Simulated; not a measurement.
# KF: band-structure calculation

KF (P6₃/mmc, 4 atoms in the cell), computed with DFT, r2SCAN, plane waves, PAW, no spin polarisation.

The structure was built on a prototype by a generator. The geometry comes from this level: r2SCAN (a point of a series of strains). It belongs to a series of runs on one base structure; here: biaxial_xy strain -3.3%. Figures and captions count atoms from 1; the log counts them from 0 in places.

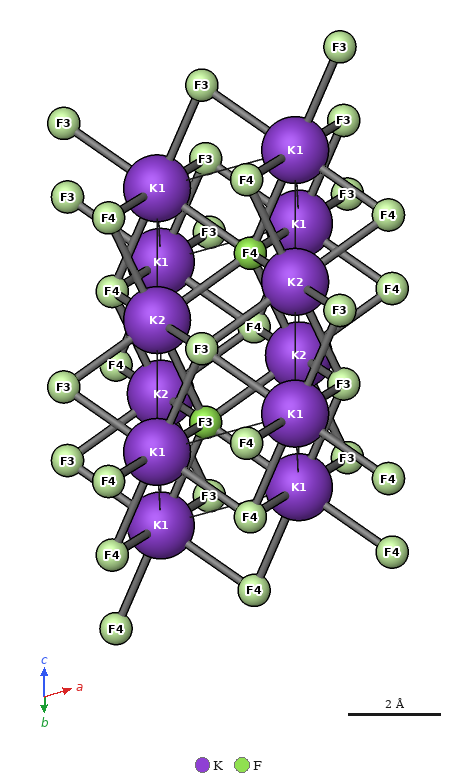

Figure 1. The structure (ball-and-stick view of the cell of the calculation, seen at an oblique angle; neighbours outside the cell are drawn fainter; atoms are numbered from 1 in the order of the input). Near neighbours in the crystal (not all of them lie inside the picture): K has 6 F at 2.61 Å; F has 6 K at 2.61 Å.

The input:
```yaml
crystal:
  lattice:
    - [3.537692965, 0.0, 0.0]
    - [-1.7688464825, 3.0637319784, 0.0]
    - [0.0, 0.0, 6.478813495]
  atoms:
    - { symbol: K, position: [0.0, 0.0, 0.0] }
    - { symbol: K, position: [0.0, 0.0, 0.5] }
    - { symbol: F, position: [0.3333333333, 0.6666666667, 0.25] }
    - { symbol: F, position: [0.6666666667, 0.3333333333, 0.75] }
kpoints:
  mp_grid: { grid: [12, 12, 4] }
  band_path:
    path:
      - [0.0, 0.0, 0.0]
      - [0.5, 0.0, 0.0]
      - [0.3333333333, 0.3333333333, 0.0]
      - [0.0, 0.0, 0.5]
      - [0.5, 0.0, 0.5]
      - [0.3333333333, 0.3333333333, 0.5]
    npoints: 1
hamiltonian:
  xc: r2scan
scf:
  occupations: { method: fixed }
  n_extra_bands: 5
output:
  forces: true
  stress: true
  eigenvalues: true
  write_density: true
  write_potential: true
  elf: true
  volumetric_format: npy
```

Command:
```bash
dft run input.yaml --threads 4 --pin off --max-ram 3686MiB --backend cpu --events-out ev --progress --plain --runs-dir out
```

Output:
```
scf.n_extra_bands = 5 over 16 filled bands (N_el = 32.0): the run solves 21 bands
Engine: dft, x86_64-unknown-linux-gnu
Pseudopotentials: kind: paw
Pseudopotential: K, paw, valence charge 9, recommended cutoff 500 eV (meta_gga), K.paw
Pseudopotential: F, paw, valence charge 7, recommended cutoff 500 eV (meta_gga), F.paw
Functional definition: r2SCAN
  parameter k0 = 0.174
  parameter k1 = 0.065
  parameter a1 = 4.9479
  exchange = r2scan_x(k0 = k0, k1 = k1, a1 = a1)
  correlation = r2scan_c
Crystal: 4 atoms, lattice volume = 70.221 Å³
Basis set: ecut = 500 eV, 1799 PW (Γ), exchange–correlation on 108×108×192 points (64 copies of the dense FFT grid, shifted against one another)
Bands: 21, of which v1, the nominal top of the filled ones, is band 16 counted from 1 (15 counted from 0)
Symmetry: 24 space group operations
Space group: P63/mmc (ITA 194), of the structure as read, at distance tolerance 4.1e-5 Å
k-points: 57 of 576
Non-local potential: K, projectors of the file, l = 0: 3, l = 1: 2, l = 2: 2
Non-local potential: F, projectors of the file, l = 0: 2, l = 1: 2, l = 2: 1
PAW form: soft (Blöchl's): semilocal exchange-correlation on the pseudo side does not see the compensation charge
PAW frozen core: K, regenerated for the run's functional (the file was generated under x = pbe(κ = 0.804, μ = 0.2195149727645171), c = pbe(β = 0.06672455060314922))
PAW frozen core: F, regenerated for the run's functional (the file was generated under x = pbe(κ = 0.804, μ = 0.2195149727645171), c = pbe(β = 0.06672455060314922))
PAW one-centre angular grid: K, 302 points (default); XC on 160 Gauss nodes
PAW one-centre angular grid: F, 302 points (default); XC on 160 Gauss nodes
Initial density: superposition of atomic densities (neutral atoms: chi_scale 0, normalization atom), corrected by the library's trained network
Initial wavefunctions: pseudopotential atomic-orbital guess
Functional: x = r2scan, c = r2scan; τ floored in thin density (d = 2e-4 eV/Å³)
SCF iter   1: F=—  HF=-4710.110538 eV  |F-HF|=—  |Δ(HF+E_count)|=         —  Δρ=7.26e-3  dr2=3.42e-2  dr2_τ=5.76e-2  ethr=1.77e-3  ⟨swp⟩=4.2  Hψ=5204  notcnv=0  defer=111
preconditioner: auto → Resta (q_TF=auto, 2.393 Å⁻¹)  ε∞=2.7  [insulator: Δε(μ)=7.502 eV  Ē_g=18.099 eV  n_scr=22 (ndim 8)  ℏωp=23.4 eV  f_vac=0.106  ε∞_Penn≈2.7]
SCF iter   2: F=—  HF=-4710.190835 eV  |F-HF|=—  |Δ(HF+E_count)|=   8.03e-2  Δρ=3.27e-3  dr2=3.15e-3  dr2_τ=7.14e-4  ethr=1.07e-4  ⟨swp⟩=3.0  Hψ=2723  notcnv=0  defer=158
SCF iter   3: F=—  HF=-4710.190351 eV  |F-HF|=—  |Δ(HF+E_count)|=   4.84e-4  Δρ=1.23e-3  dr2=6.45e-4  dr2_τ=7.84e-5  ethr=9.85e-6  ⟨swp⟩=3.0  Hψ=2076  notcnv=0  defer=171
SCF iter   4: F=—  HF=-4710.190146 eV  |F-HF|=—  |Δ(HF+E_count)|=   2.05e-4  Δρ=2.44e-4  dr2=2.01e-5  dr2_τ=4.14e-6  ethr=2.02e-6  ⟨swp⟩=2.5  Hψ=2028  notcnv=0  defer=171
SCF iter   5: F=—  HF=-4710.190152 eV  |F-HF|=—  |Δ(HF+E_count)|=   6.46e-6  Δρ=2.79e-5  dr2=6.89e-7  dr2_τ=6.64e-8  ethr=6.28e-8  ⟨swp⟩=2.8  Hψ=1983  notcnv=0  defer=64
SCF iter   6: F=-4710.190153 eV  HF=-4710.190153 eV  |F-HF|=1.27e-8  |Δ(HF+E_count)|=   2.11e-7  Δρ=1.12e-5  dr2=8.61e-8  dr2_τ=7.18e-9  ethr=3.13e-10  ⟨swp⟩=13.1  Hψ=9822  notcnv=0
SCF 1 converged in 6 iterations: F = -4710.190153 eV  dr2 = 8.61e-8
  greatest PAW one-centre occupation: 0.989 electrons in one spin orbital (limit 2), on the K atom at site 1 (counted from 0), in its partial waves of l = 0
NSCF: frozen V_eff on 6 k-points
SCF converged after 6 iterations
Free energy (F): -4710.190153 eV
Harris-Foulkes:  -4710.190153 eV  (|F-HF|=1.27e-8)
Internal energy: -4710.190153 eV  (E = F + TS)
E sigma→0 (E₀):  -4710.190153 eV
Fermi energy:    1.609537 eV
--- Per-component energies (eV) ---
  E_band       = -256.864528
  E_kinetic    = 929.526027
  E_local      = -2146.910864  (includes V_loc(G=0)·N_el)
  E_nonlocal   = 170.699947
  E_hartree    = 774.510623
  E_xc         = -429.828251
  E_vxc        = -610.062560  (∫ρ·V_xc dr)
  E_paw        = -1981.639358  (= ΣΔE_a)
  E_vpaw       = -188.836317  (= ΣTr[D̂ρ^β])
  E_aug_tail   = 0.002205  (compensation charges beyond the density's cutoff)
  E_vtau       = 39.687225  (kinetic-family band-sum trace: ∫τ·v_τ [+ j·A + Jᵃ·Aᵃ] dr)
  E_ewald      = -2026.095328
  E_core_change = -0.455153  (= ΣΔE_core)
  E_smearing   = -0.000000  (= −TS)
  E_closure    = 0.000000  (closes the sum)
  Σ components = -4710.190153   (vs F -4710.190153, Δ=0.00e0)
--- Forces (eV/Å), atoms counted from 1 ---
  atom   1  K     -0.00000000     0.00000000     0.00000000
  atom   2  K     -0.00000000     0.00000000     0.00000000
  atom   3  F     -0.00000000     0.00000000     0.00000000
  atom   4  F      0.00000000    -0.00000000    -0.00000000
  max |Σ_I F_I| component: 1.16e-18 eV/Å
--- Stress (GPa, compression-positive) ---
        3.023422      -0.000000      -0.000000
        0.000000       3.023422       0.000000
       -0.000000       0.000000       1.799034
  P = ⅓ Tr σ = 2.6153 GPa (26.153 kbar)
--- Band table (eV; the first three rows and the last of 57) ---
  k-point 0: bands = ["-25.4908", "-25.3287", "-18.4419", "-18.2772", "-8.3012", "-7.8781", "-7.8781", "-7.7532", "-7.7532", "-7.7467", "0.7317", "1.3089", "1.3089", "1.5050", "1.6095", "1.6095", "8.7917", "11.4838", "11.8638", "13.0114", "13.7387"]
  k-point 1: bands = ["-25.4677", "-25.3531", "-18.4166", "-18.3002", "-8.2253", "-7.8601", "-7.8601", "-7.8336", "-7.7718", "-7.7718", "0.8296", "1.3522", "1.3522", "1.3726", "1.5648", "1.5648", "9.1563", "11.1918", "11.8329", "13.1240", "13.8594"]
  k-point 2: bands = ["-25.4111", "-25.4111", "-18.3572", "-18.3572", "-8.0350", "-8.0350", "-7.8163", "-7.8163", "-7.8163", "-7.8163", "1.0844", "1.0844", "1.4578", "1.4578", "1.4578", "1.4578", "10.0791", "10.0791", "12.6342", "12.6342", "14.0298"]
  k-point 56: bands = ["-25.2821", "-25.2821", "-18.3533", "-18.3533", "-8.3809", "-8.3809", "-8.1385", "-8.1385", "-8.0971", "-8.0971", "0.9614", "0.9614", "1.3263", "1.3263", "1.3491", "1.3491", "12.0694", "12.0694", "13.1803", "13.1803", "14.5254"]
```

File bands.tsv:
```
# k_distance	band_0	band_1	band_2	band_3	band_4	band_5	band_6	band_7	band_8	band_9	band_10	band_11	band_12	band_13	band_14	band_15	band_16	band_17	band_18	band_19	band_20
# fermi_ev = 1.609537
# lock_threshold_ev = 1e-6
# [0, 0, 0] at k_distance = 0.000000
# [0.5, 0, 0] at k_distance = 1.025414
# [0.3333333333, 0.3333333333, 0] at k_distance = 1.617437
# [0, 0, 0.5] at k_distance = 2.896927
# [0.5, 0, 0.5] at k_distance = 3.922340
# [0.3333333333, 0.3333333333, 0.5] at k_distance = 4.514363
# levels_relative_to = fermi_ev
# free_energy_ev = -4710.190153
# largest_residual_norms_ev = 8.779e-4 9.024e-4 2.043e-4 9.592e-4 2.341e-4 2.289e-4 2.259e-4 2.507e-4 1.050e-3 1.260e-3 1.139e-3 1.432e-3 1.317e-3 1.143e-3 1.179e-3 1.130e-3 9.673e-4 1.356e-3 1.199e-3 1.602e-3 1.576e-3
0.000000	-27.100346	-26.938248	-20.051398	-19.886728	-9.910707	-9.487608	-9.487608	-9.362698	-9.362698	-9.356209	-0.877801	-0.300684	-0.300684	-0.104564	0.000000	0.000000	7.182151	9.874302	10.254313	11.401836	12.129137
1.025414	-26.964114	-26.846892	-20.002717	-19.925430	-10.215118	-10.104840	-9.883074	-9.681760	-9.507736	-9.216348	-0.922880	-0.612854	-0.397418	-0.259122	-0.116668	-0.043378	8.891907	10.435427	11.177160	11.501581	11.571018
1.617437	-26.946917	-26.835387	-19.962952	-19.962952	-10.167241	-9.870822	-9.870822	-9.870770	-9.870770	-9.199927	-0.584112	-0.564829	-0.564829	-0.342482	-0.342482	-0.029182	10.180273	10.180273	11.264528	12.110371	12.110371
2.896927	-27.020634	-27.020634	-19.966696	-19.966696	-9.644547	-9.644547	-9.425868	-9.425868	-9.425868	-9.425868	-0.525130	-0.525130	-0.151703	-0.151703	-0.151703	-0.151703	8.469583	8.469583	11.024659	11.024659	12.420298
3.922340	-26.906096	-26.906096	-19.964018	-19.964018	-10.041160	-10.041160	-9.692661	-9.692661	-9.596218	-9.596218	-0.580560	-0.580560	-0.358495	-0.358495	-0.218432	-0.218432	9.539986	9.539986	11.748538	11.748538	12.998308
4.514363	-26.891683	-26.891683	-19.962877	-19.962877	-9.990430	-9.990430	-9.748015	-9.748015	-9.706604	-9.706604	-0.648112	-0.648112	-0.283207	-0.283207	-0.260441	-0.260441	10.459891	10.459891	11.570750	11.570750	12.915861
```

File rho_z.tsv:
```
# z_ang	rho[e/angstrom^3]
# format = dft-planar-average/11
# lattice	3.537692965	0.000000000	0.000000000
# lattice	-1.768846482	3.063731978	0.000000000
# lattice	0.000000000	0.000000000	6.478813495
# sites	4
# site	19	0.000000000	0.000000000	0.000000000
# site	19	0.000000000	0.000000000	3.239406747
# site	9	0.000000000	2.042487986	1.619703374
# site	9	1.768846482	1.021243993	4.859110121
0.000000	6.510615e-1
0.134975	6.304409e-1
0.269951	5.675370e-1
0.404926	4.679133e-1
0.539901	3.544109e-1
0.674876	2.584173e-1
0.809852	2.042892e-1
0.944827	2.038335e-1
1.079802	2.666856e-1
1.214778	4.045421e-1
1.349753	5.964881e-1
1.484728	7.690816e-1
1.619703	8.385742e-1
1.754679	7.690816e-1
1.889654	5.964881e-1
2.024629	4.045421e-1
2.159604	2.666856e-1
2.294580	2.038335e-1
2.429555	2.042892e-1
2.564530	2.584173e-1
2.699506	3.544109e-1
2.834481	4.679133e-1
2.969456	5.675370e-1
3.104431	6.304409e-1
3.239407	6.510615e-1
3.374382	6.304409e-1
3.509357	5.675370e-1
3.644333	4.679133e-1
3.779308	3.544109e-1
3.914283	2.584173e-1
4.049258	2.042892e-1
4.184234	2.038335e-1
4.319209	2.666856e-1
4.454184	4.045421e-1
4.589160	5.964881e-1
4.724135	7.690816e-1
4.859110	8.385742e-1
4.994085	7.690816e-1
5.129061	5.964881e-1
5.264036	4.045421e-1
5.399011	2.666856e-1
5.533987	2.038335e-1
5.668962	2.042892e-1
5.803937	2.584173e-1
5.938912	3.544109e-1
6.073888	4.679133e-1
6.208863	5.675370e-1
6.343838	6.304409e-1
```

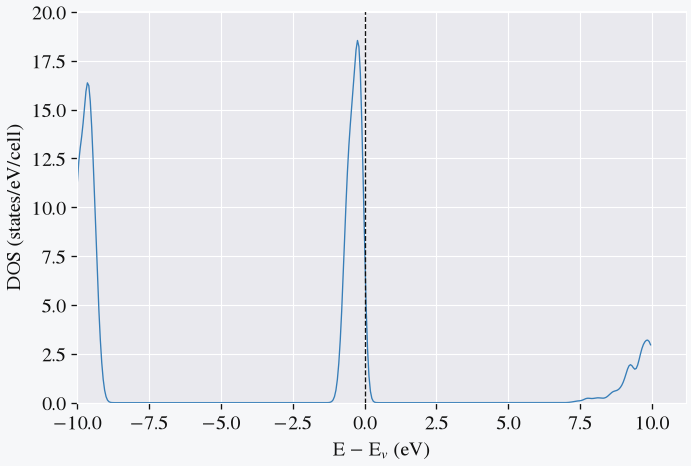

Figure 2. Density of states (the curve is built from the levels of the k mesh with Gaussians 0.3 eV wide, which also blur the band edges), with energies from the valence-band top. There is a gap of 7.18 eV on the k-point mesh. Small ripples come from the finite k-point mesh.

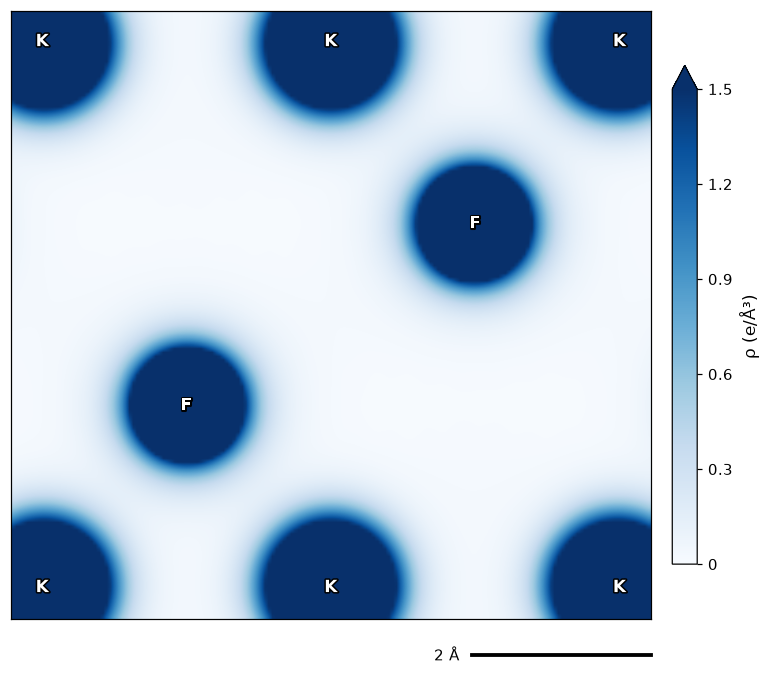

Figure 3. Valence charge density (pseudo) on the (110) plane of the conventional cell. The section cuts through K and F sites. K–F (2.61 Å): the density is about 0.14 e/Å³ at the midpoint. Away from the nuclei the density in this plane falls to 0.009 e/Å³ at its lowest. The plotted fields are those of the smooth pseudo-waves, so they aren't physical inside the PAW spheres.

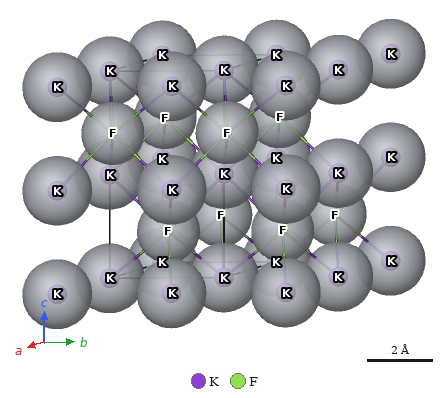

Figure 4. Isosurface of the valence charge density (pseudo) at 0.3 e/Å³ (grey), seen at an oblique angle. Sticks mark near contacts. The outline is the cell set on symmetry axes. At this value the density breaks into separate islands; it holds about 85 % of the electrons treated as valence (semicore included). It is pinched off along the K–F (2.61 Å) contacts. On the grid the lowest density along these lines, outside the cores, is 0.14 e/Å³ (K–F, 2.61 Å).

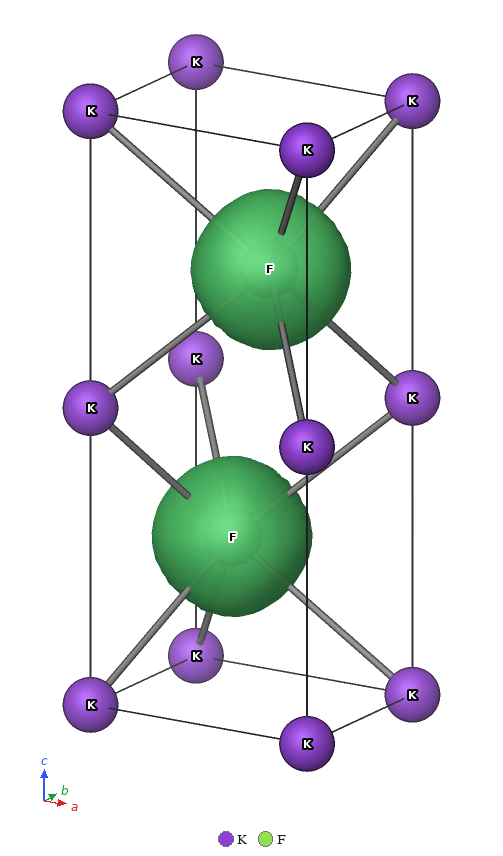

Figure 5. Isosurface of the electron localisation function at 0.7 (green), seen slightly off an axis. Only the valence region is drawn (cores and ρ < 0.01 e/Å³ removed). Sticks mark near contacts. The outline is the cell set on symmetry axes.

Key numbers:

```json
{"quantity": "outcome", "value": "converged"}
{"quantity": "space group (tolerance 0.01 Å)", "value": "P6₃/mmc (194)"}
{"quantity": "electrons treated", "value": "32"}
{"quantity": "free energy", "value": "−4710.1902 eV"}
{"quantity": "Fermi energy", "value": "1.610 eV"}
{"quantity": "gap on the k-point mesh", "value": "7.18 eV"}
{"quantity": "pressure", "value": "2.62 GPa"}
{"quantity": "largest force (length of the vector)", "value": "under 0.001 eV/Å"}
{"quantity": "hardware", "value": "4 threads of an x86-64 CPU, shared host"}
{"quantity": "wall time", "value": "6.7 s (CPU time 22 s)"}
{"quantity": "peak memory", "value": "0.57 GiB"}
```
